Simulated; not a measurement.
**Two runs on Ni**

System: Ni (Im-3m, 1 atom in the cell).
Method of run A: DFT HSE06, scalar-relativistic, plane waves, PAW, spin-polarised.

The structure was built on a prototype by a generator; it need not be a known phase. Text and figures count atoms from 1; the logs count them from 0 in places.

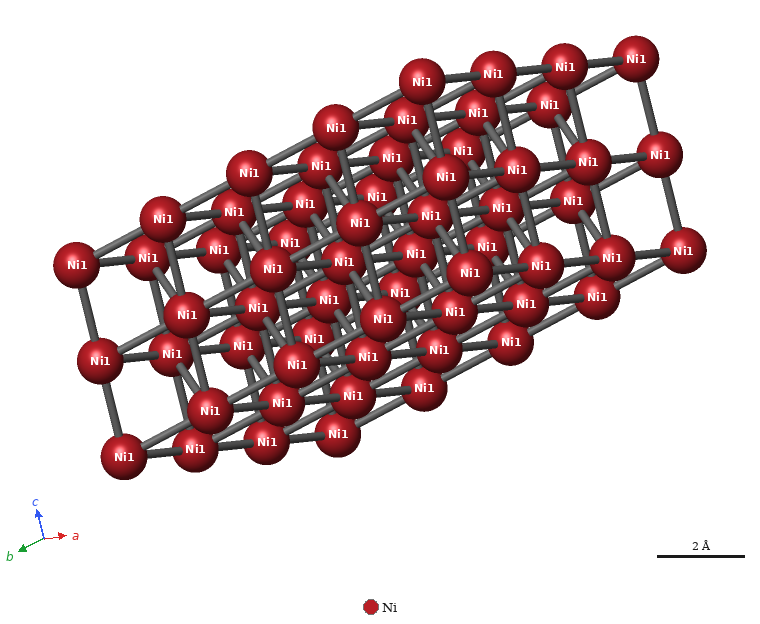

**Figure 1.** The structure as given in the input (ball-and-stick view of the cell of the calculation, repeated 3 × 4 × 2, seen at an oblique angle; atoms are numbered from 1 in the order of the input).

**The input, run A**
```yaml
crystal:
  lattice:
    - [-1.4027227103, 1.4027227103, 1.4027227103]
    - [1.4027227103, -1.4027227103, 1.4027227103]
    - [1.4027227103, 1.4027227103, -1.4027227103]
  atoms:
    - { symbol: Ni, position: [0.0, 0.0, 0.0], spin: 0.8 }
basis:
  ecutwfc: 600
  ecutrho_ratio: 5
kpoints:
  mp_grid: { grid: [10, 10, 10] }
hamiltonian:
  xc: hse06
scf:
  occupations: { method: gaussian, width: 0.05 }
output:
  forces: true
  stress: true
  eigenvalues: true
  populations: true
magnetization:
  spin_polarized: true
```

Hardware: 4 threads of an Arm (aarch64) CPU, shared host.

**Output, shortened to warnings, some set-up lines, iterations and results (run A)**
```
Warning: output.stress: scf.convergence.dr2_threshold = 1e-7 eV (the SCF's general default) is looser than the 1e-10 eV advised for a printed stress (1e-10 eV for each atom of the cell: 1). What an SCF threshold leaves in a stress goes as its square root, and in the free energy as the threshold itself, and one threshold admits the most on a small cell: of the crystals measured, under no hybrid …
Warning: output.stress: scf.exx.energy_threshold = 1e-6 eV is looser than the 1e-8 eV advised for a stress under a hybrid functional (1e-8 eV for each atom of the cell: 1). Every SCF of the exchange loop can meet its threshold on dr2 while the loop round them stops early: no threshold on dr2 bounds what that leaves in the stress. Set scf.exx.energy_threshold to 1e-8 eV or tighter. The threshold …
Basis set: ecut = 600 eV, 369 PW (Γ), exchange–correlation on 48×48×48 points (8 copies of the dense FFT grid, shifted against one another)
Symmetry: 48 space group operations
k-points: 47 of 1000
Initial density: superposition of atomic densities (chi_scale 0.1, normalization cell)
[...]
SCF iter   1: F=—  HF=-5839.603651 eV  |F-HF|=—  |Δ(HF+E_count)|=         —  Δρ=2.68e-2 (↑2.11e-2 ↓2.68e-2)  dr2=9.64e-2  dr2_m=9.14e-3  M=0.654 μB ∫|m|=0.675 μB  β_m=0.30  …
SCF iter   2: F=—  HF=-5839.607305 eV  |F-HF|=—  |Δ(HF+E_count)|=   3.65e-3  Δρ=1.24e-2 (↑4.59e-3 ↓1.24e-2)  dr2=3.63e-3  dr2_m=4.46e-3  M=0.670 μB ∫|m|=0.693 μB  β_m=0.30  …
SCF iter   3: F=—  HF=-5839.610871 eV  |F-HF|=—  |Δ(HF+E_count)|=   3.57e-3  Δρ=1.13e-2 (↑7.56e-3 ↓1.13e-2)  dr2=9.81e-3  dr2_m=3.09e-3  M=0.647 μB ∫|m|=0.685 μB  β_m=0.30  …
SCF iter   4: F=—  HF=-5839.615659 eV  |F-HF|=—  |Δ(HF+E_count)|=   4.79e-3  Δρ=4.55e-3 (↑4.55e-3 ↓4.47e-3)  dr2=1.44e-4  dr2_m=2.00e-3  M=0.638 μB ∫|m|=0.683 μB  β_m=0.30  …
SCF iter   5: F=—  HF=-5839.617561 eV  |F-HF|=—  |Δ(HF+E_count)|=   1.90e-3  Δρ=4.08e-3 (↑3.56e-3 ↓4.08e-3)  dr2=2.60e-4  dr2_m=1.37e-3  M=0.631 μB ∫|m|=0.681 μB  β_m=0.30  …
[... 26 lines ...]
SCF 3 converged in 6 iterations: F = -5837.538360 eV  dr2 = 5.11e-9
SCF iter   1: F=—  HF=-5837.538361 eV  |F-HF|=—  |Δ(HF+E_count)|=         —  Δρ=1.25e-5 (↑6.12e-6 ↓1.25e-5)  dr2=4.86e-9  dr2_m=8.04e-9  M=0.666 μB ∫|m|=0.994 μB  β_m=0.30  …
SCF iter   2: F=—  HF=-5837.538361 eV  |F-HF|=—  |Δ(HF+E_count)|=   1.70e-8  Δρ=1.06e-5 (↑1.06e-5 ↓9.65e-6)  dr2=5.63e-10  dr2_m=1.01e-8  M=0.666 μB ∫|m|=0.994 μB  β_m=0.64  …
SCF iter   3: F=-5837.538361 eV  HF=-5837.538361 eV  |F-HF|=8.76e-10  |Δ(HF+E_count)|=   4.09e-9  Δρ=6.49e-6 (↑5.89e-6 ↓6.49e-6)  dr2=1.11e-10  dr2_m=3.82e-9  M=0.666 μB …
SCF 4 converged in 3 iterations: F = -5837.538361 eV  dr2 = 1.11e-10
  Residual-converged pass: ⟨swp⟩=2.4  Hψ=1949  notcnv=0  max |occ|·‖R‖ = 2.4e-6 eV (tolerance 2.4e-6 eV)  dr2=1.11e-10  dr2_m=3.82e-9  dr2_onsite=2.44e-9  max |Δocc| = 7.7e-14
hybrid outer 3: dexx = +1.733e-8 eV, tail = 1.29e-8 eV, Δε = 5.58e-4 eV (about 1.84e-4 eV left of the loop's levels), ΔF = 1.55e-29 eV/Å (tail inf)
this state was not tested for a lower state beside it, because the functional holds exact exchange (a hybrid, or Hartree-Fock), whose exchange loop this test does not read (fock_operator); the stability check (scf.self_checks: high) cannot read this state: a pseudopotential is PAW: the check reads …
hybrid SCF converged: 3 outer / 16 inner (+16 warm-up), last move |dexx| = 1.73e-8 eV, tail = 1.29e-8 eV
Magnetization: 0.6663 μB (9.3332 up, 8.6668 down)
Absolute magnetization: 0.9933 μB (∫|ρ↑−ρ↓|, with the PAW one-centre terms)
Spin contamination: 0.0782 ħ² per cell (⟨S²⟩ above its minimum at these occupations)
Per-site moments (μB) at R_I (Å): [(0.7924283296796105, 1.0022046388077568)]
Free energy (F): -5837.538361 eV
Frozen-core exchange: fock
Harris-Foulkes:  -5837.538361 eV  (|F-HF|=8.76e-10)
Internal energy: -5837.538021 eV  (E = F + TS)
E sigma→0 (E₀):  -5837.538191 eV
Entropy (-TS):   -0.000340 eV (-0.340 meV/atom)
Fermi energy:    17.268780 eV
--- Per-component energies (eV) ---
  E_band       = -342.655695
  E_kinetic    = 283.983218
  E_local      = -3480.206156  (includes V_loc(G=0)·N_el)
  E_nonlocal   = 645.785663
  E_hartree    = 1459.927558
  E_xc         = -67.915772
  E_vxc        = -86.667530  (∫ρ·V_xc dr)
  E_exx        = -95.677070  (= α·E_x^exact, valence–valence)
  E_paw        = -1557.177581  (= ΣΔE_a)
  E_vpaw       = -434.052198  (= ΣTr[D̂ρ^β])
  E_aug_tail   = 0.000070  (compensation charges beyond the density's cutoff)
  E_ewald      = -3026.041683
  E_core_change = -0.216269  (= ΣΔE_core)
  E_smearing   = -0.000340  (= −TS)
  E_closure    = 0.000000  (closes the sum)
  Σ components = -5837.538361   (vs F -5837.538361, Δ=-9.09e-13)
--- Forces (eV/Å), atoms counted from 1 ---
  atom   1  Ni     0.00000000    -0.00000000    -0.00000000
  max |Σ_I F_I| component: 1.60e-29 eV/Å
--- Stress (GPa, compression-positive) ---
       -3.686263       0.000000       0.000000
        0.000000      -3.686263      -0.000000
       -0.000000      -0.000000      -3.686263
  P = ⅓ Tr σ = -3.6863 GPa (-36.863 kbar)
--- Löwdin populations: 1 site ---
  site symbol       q [e]    m [muB]
     0     Ni     17.8010     0.7478
  spilling = 0.011055 (of n_electrons = 18.000000)
```

For run B the input was changed thus:
```diff
-    - { symbol: Ni, position: [0.0, 0.0, 0.0], spin: 0.8 }
+    - { symbol: Ni, position: [0.0, 0.0, 0.0], spin: 0.69 }
-  xc: hse06
+  xc: pbe
```

What does this change do to the results?

The total energies belong to different methods, so their difference says nothing on which is more stable or more accurate. The net moment of the cell goes from 0.67 to 0.61 μB. The pressure goes from −3.69 to −0.52 GPa. The functional changes from HSE06 to PBE. The SCF takes 11 iterations against 32.

**Output, shortened to warnings, some set-up lines, iterations and results (run B)**
```
Basis set: ecut = 600 eV, 369 PW (Γ), exchange–correlation on 48×48×48 points (8 copies of the dense FFT grid, shifted against one another)
Symmetry: 48 space group operations
k-points: 47 of 1000
Initial density: superposition of atomic densities (chi_scale 0.1, normalization cell)
[...]
SCF iter   1: F=—  HF=-5838.799156 eV  |F-HF|=—  |Δ(HF+E_count)|=         —  Δρ=8.17e-2 (↑1.11e-2 ↓8.17e-2)  dr2=5.20e-1  dr2_m=1.54e-1  M=0.822 μB ∫|m|=0.861 μB  β_m=0.30  …
SCF iter   2: F=—  HF=-5838.743415 eV  |F-HF|=—  |Δ(HF+E_count)|=   5.57e-2  Δρ=4.87e-2 (↑4.87e-2 ↓2.24e-2)  dr2=2.46e-1  dr2_m=2.35e-2  M=0.727 μB ∫|m|=0.772 μB  β_m=0.26  …
SCF iter   3: F=—  HF=-5838.964894 eV  |F-HF|=—  |Δ(HF+E_count)|=   2.21e-1  Δρ=2.43e-2 (↑2.43e-2 ↓9.50e-3)  dr2=2.71e-2  dr2_m=1.73e-2  M=0.727 μB ∫|m|=0.774 μB  β_m=0.57  …
SCF iter   4: F=—  HF=-5839.524428 eV  |F-HF|=—  |Δ(HF+E_count)|=   5.60e-1  Δρ=2.13e-2 (↑1.64e-2 ↓2.13e-2)  dr2=8.93e-2  dr2_m=1.64e-3  M=0.669 μB ∫|m|=0.729 μB  β_m=0.68  …
SCF iter   5: F=—  HF=-5839.617684 eV  |F-HF|=—  |Δ(HF+E_count)|=   9.33e-2  Δρ=8.21e-3 (↑6.49e-3 ↓8.21e-3)  dr2=2.24e-4  dr2_m=5.44e-3  M=0.623 μB ∫|m|=0.692 μB  β_m=0.57  …
SCF iter   6: F=—  HF=-5839.617615 eV  |F-HF|=—  |Δ(HF+E_count)|=   6.89e-5  Δρ=8.40e-3 (↑3.07e-3 ↓8.40e-3)  dr2=2.16e-3  dr2_m=3.21e-3  M=0.619 μB ∫|m|=0.688 μB  β_m=0.59  …
SCF iter   7: F=—  HF=-5839.619743 eV  |F-HF|=—  |Δ(HF+E_count)|=   2.13e-3  Δρ=1.72e-3 (↑5.47e-4 ↓1.72e-3)  dr2=3.05e-4  dr2_m=4.59e-5  M=0.610 μB ∫|m|=0.678 μB  β_m=0.72  …
SCF iter   8: F=—  HF=-5839.620191 eV  |F-HF|=—  |Δ(HF+E_count)|=   4.48e-4  Δρ=1.31e-4 (↑6.60e-5 ↓1.31e-4)  dr2=2.43e-6  dr2_m=2.01e-7  M=0.607 μB ∫|m|=0.676 μB  β_m=0.84  …
SCF iter   9: F=—  HF=-5839.620198 eV  |F-HF|=—  |Δ(HF+E_count)|=   6.52e-6  Δρ=1.63e-4 (↑4.34e-5 ↓1.63e-4)  dr2=2.77e-6  dr2_m=4.01e-7  M=0.606 μB ∫|m|=0.675 μB  β_m=0.84  …
SCF iter  10: F=—  HF=-5839.620198 eV  |F-HF|=—  |Δ(HF+E_count)|=   7.54e-7  Δρ=1.38e-5 (↑1.38e-5 ↓1.38e-5)  dr2=4.39e-10  dr2_m=1.91e-8  M=0.606 μB ∫|m|=0.675 μB  β_m=0.92  …
SCF iter  11: F=-5839.620198 eV  HF=-5839.620198 eV  |F-HF|=1.07e-10  |Δ(HF+E_count)|=   2.62e-9  Δρ=1.11e-6 (↑1.11e-6 ↓5.84e-7)  dr2=5.48e-11  dr2_m=3.26e-11  M=0.606 μB …
SCF 1 converged in 11 iterations: F = -5839.620198 eV  dr2 = 5.48e-11
SCF converged after 11 iterations
Magnetization: 0.6063 μB (9.3031 up, 8.6969 down)
Absolute magnetization: 0.6756 μB (∫|ρ↑−ρ↓|, with the PAW one-centre terms)
Spin contamination: 0.0054 ħ² per cell (⟨S²⟩ above its minimum at these occupations)
Per-site moments (μB) at R_I (Å): [(0.6380302897827002, 1.0022046388077568)]
Free energy (F): -5839.620198 eV
Harris-Foulkes:  -5839.620198 eV  (|F-HF|=1.07e-10)
Internal energy: -5839.617477 eV  (E = F + TS)
E sigma→0 (E₀):  -5839.618838 eV
Entropy (-TS):   -0.002721 eV (-2.721 meV/atom)
Fermi energy:    17.735014 eV
--- Per-component energies (eV) ---
  E_band       = -288.377667
  E_kinetic    = 282.113030
  E_local      = -3463.783699  (includes V_loc(G=0)·N_el)
  E_nonlocal   = 637.377032
  E_hartree    = 1446.365319
  E_xc         = -84.557313
  E_vxc        = -109.021297  (∫ρ·V_xc dr)
  E_paw        = -1631.090234  (= ΣΔE_a)
  E_vpaw       = -527.793924  (= ΣTr[D̂ρ^β])
  E_aug_tail   = 0.000070  (compensation charges beyond the density's cutoff)
  E_ewald      = -3026.041683
  E_smearing   = -0.002721  (= −TS)
  E_closure    = 0.000000  (closes the sum)
  Σ components = -5839.620198   (vs F -5839.620198, Δ=0.00e0)
--- Forces (eV/Å), atoms counted from 1 ---
  atom   1  Ni    -0.00000000    -0.00000000    -0.00000000
  max |Σ_I F_I| component: 2.95e-33 eV/Å
--- Stress (GPa, compression-positive) ---
       -0.519089      -0.000000      -0.000000
        0.000000      -0.519089      -0.000000
        0.000000      -0.000000      -0.519089
  P = ⅓ Tr σ = -0.5191 GPa (-5.191 kbar)
--- Löwdin populations: 1 site ---
  site symbol       q [e]    m [muB]
     0     Ni     17.7825     0.6310
  spilling = 0.012086 (of n_electrons = 18.000000)
```

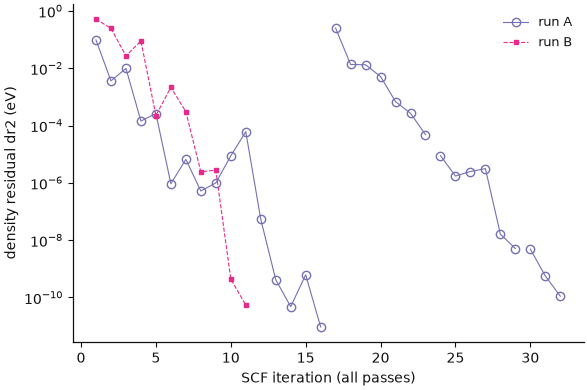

**Figure 2.** Convergence of the two runs: density residual dr2 against the SCF iteration. A break in a curve parts two SCF passes. Run A takes 32 iterations in all, and run B takes 11.

**The two runs side by side**

| quantity | run A | run B |
| --- | --- | --- |
| outcome | converged | converged |
| free energy per atom (eV) | −5837.5384 | −5839.6202 |
| energy per atom, smearing taken to zero (eV) | −5837.5382 | −5839.6188 |
| gap on the mesh (eV) | 0.00 | 0.00 |
| net moment of the cell (μB) | 0.67 | 0.61 |
| absolute moment of the cell (μB) | 0.99 | 0.68 |
| pressure (GPa) | −3.69 | −0.52 |
| largest force (eV/Å) | 0.000 | 0.000 |
| SCF iterations | 32 | 11 |
| irreducible k-points | 47 | 47 |
| plane waves at Γ | 369 | 369 |
| wall time (shared host) | 33 s | 0.94 s |

For run A: Warnings: the state was not tested for a lower one; the exchange loop's threshold is looser than advised for the stress; the SCF threshold is looser than advised for the printed stress.
